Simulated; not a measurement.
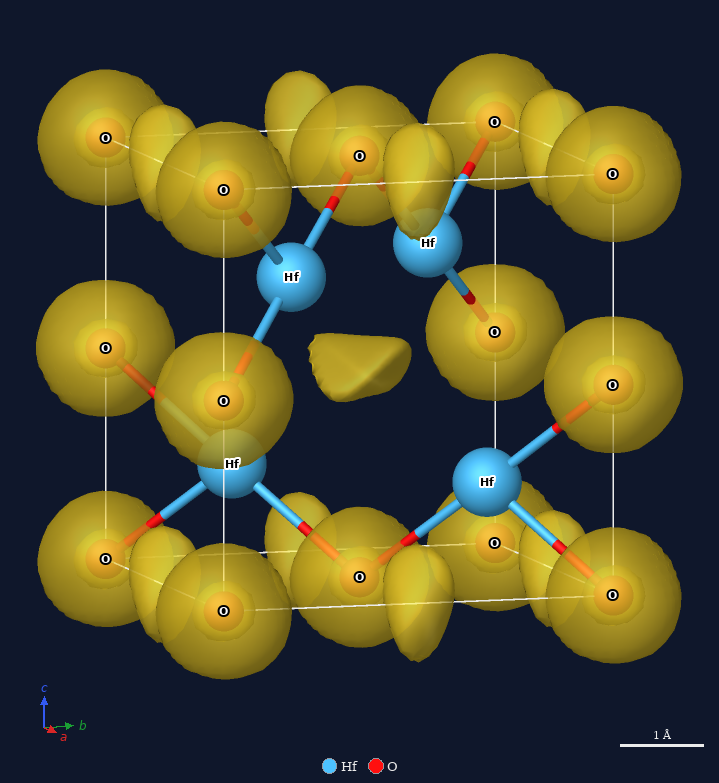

*Hf₄O₃. Isosurface of the ELF at 0.7 (yellow), seen slightly off an axis. Core shells and regions of very low density are left out. Sticks mark near contacts.*

Space group P-42m; a cell that goes back to a database of computed crystals (as listed there, or changed since), not necessarily the ambient phase; a generated structure, not necessarily the stable one; changed on purpose from its base cell (volume × 1.06, shape and atoms relaxed); computed pressure about −8 GPa in this cell.

Theory: DFT PBE, scalar-relativistic, plane waves, PAW.

Core electrons are frozen (PAW), and the valence fields are smoothed inside the atomic spheres.

```yaml
crystal:
  lattice:
    - [4.90877, 0.00000, 0.00000]
    - [0.00000, 4.90877, 0.00000]
    - [0.00000, 0.00000, 5.12730]
  atoms:
    - { symbol: Hf, position: [0.24871, 0.24871, 0.24736] }
    - { symbol: Hf, position: [0.75129, 0.75129, 0.24736] }
    - { symbol: Hf, position: [0.75129, 0.24871, 0.75264] }
    - { symbol: Hf, position: [0.24871, 0.75129, 0.75264] }
    - { symbol: O, position: [0.00000, 0.00000, 0.00000] }
    - { symbol: O, position: [0.00000, 0.00000, 0.50000] }
    - { symbol: O, position: [0.50000, 0.50000, 0.00000] }
```

What do the ELF domains correspond to?

Answer. The ELF exceeds this value in three regions wrapped around O (the valence shell of each) and three pockets between the atoms, centred on no nucleus (multi-centre or interstitial), counted in one cell of 7 atoms. Regions shared between cells count once.

Values along some short contacts:
Hf–O (2.14 Å): the ELF peaks at about 0.85 in the valence shell of O, 0.6 Å from its nucleus, and drops to about 0.20 between the two atoms; no localised pair shows between them.

Does the calculation give a band gap?

Answer. It is metallic or semimetallic at this level of theory: no gap opens.

The PBE fixed-volume relaxation behind this (7 atoms in its input) took 3.6 min of wall time on one thread of Arm Neoverse V2, with a peak memory of 0.54 GiB. The command was `dft run input.yaml --threads 1 --pin off --max-ram 2560MiB --backend cpu --events-out ev --progress --plain --runs-dir out`. The host was shared with other jobs. The program was a development build.
